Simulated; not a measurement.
**MnSb: density, localisation and related maps**

Input

```
crystal:
  lattice:
    - [3.3636440039, 0.0, 0.0]
    - [0.0, 3.3636440039, 0.0]
    - [0.0, 0.0, 3.3636440039]
  atoms:
    - { symbol: Mn, position: [0.0, 0.0, 0.0], spin: 5.0 }
    - { symbol: Sb, position: [0.5, 0.5, 0.5] }
basis:
  ecutwfc: 420
kpoints:
  mp_grid: { grid: [12, 12, 12] }
hamiltonian:
  xc: pbe
scf:
  occupations: { method: gaussian, width: 0.1 }
  lower_state_search: "off"
output:
  forces: true
  stress: true
  eigenvalues: true
  populations: true
  write_density: true
  write_potential: true
  elf: true
  volumetric_format: npy
magnetization:
  spin_polarized: true
```

Launched as:

```sh
dft run input.yaml --threads 1 --pin off --max-ram 2560MiB --backend cpu --events-out ev --progress --plain --runs-dir out
```

Below, planes, directions and counts refer to the conventional cell (a = 3.36 Å, b = 3.36 Å, c = 3.36 Å, α = 90.00°, β = 90.00°, γ = 90.00°).

Space group Pm-3m; started from the CsCl (B2) prototype, which need not be the ambient phase; spin-polarised.

Method: DFT PBE, scalar-relativistic, plane waves, PAW.

The density is the valence pseudo-density of a PAW calculation; it isn't the true density close to the nuclei.

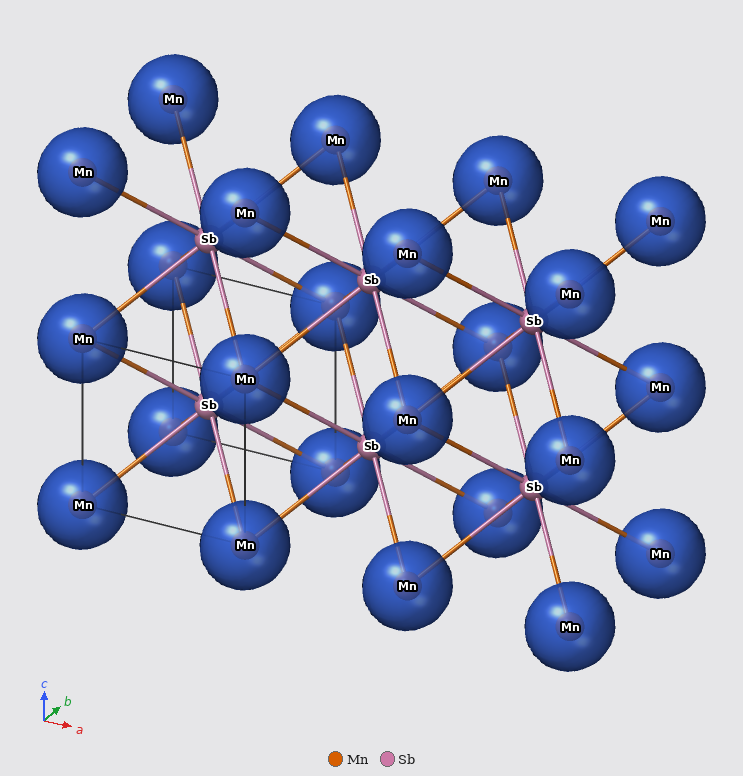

Figure 1. Isosurface of the spin density (up minus down) at +0.3 e/Å³ (blue), seen at an oblique angle. Sticks mark near contacts.

> Where is the spin, and how is it ordered?

The largest spin moments sit on Mn: +3.3 μB in one cell of 2 atoms, with smaller moments on Sb (up to −0.13 μB): parallel main moments, as they must be, since the calculation's own cell holds one magnetic site. The cell of the calculation (2 atoms) carries 3.1 μB of net spin moment.

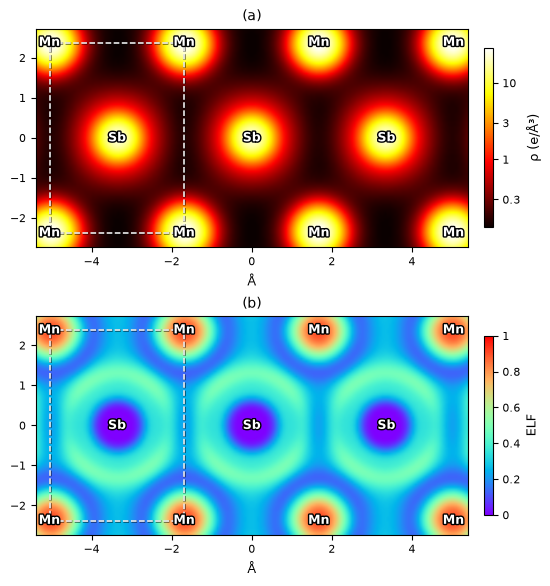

Figure 2. (a) valence charge density (pseudo); (b) electron localisation function on the (011) plane of the conventional cell.

> What do the fields say about this system?

The plane passes through Mn and Sb nuclei. Mn–Sb (2.91 Å): the density is about 0.24 e/Å³ at the midpoint; the ELF is about 0.45 at the midpoint. Between the atoms the lowest density in this plane is 0.13 e/Å³. The features right at Mn lie inside the PAW spheres, where the map follows smoothed inner orbitals and isn't to be read closely.

> Does the calculation make it a metal, or give it a gap?

It is gapless in this calculation (a metal or semimetal).

Timing: the PBE single point behind this (2 atoms in its input) needed 10 s of wall time on one thread of Arm Neoverse V2, with a peak memory of 0.39 GiB. The host was shared, so the time is rough. The program was a development build.
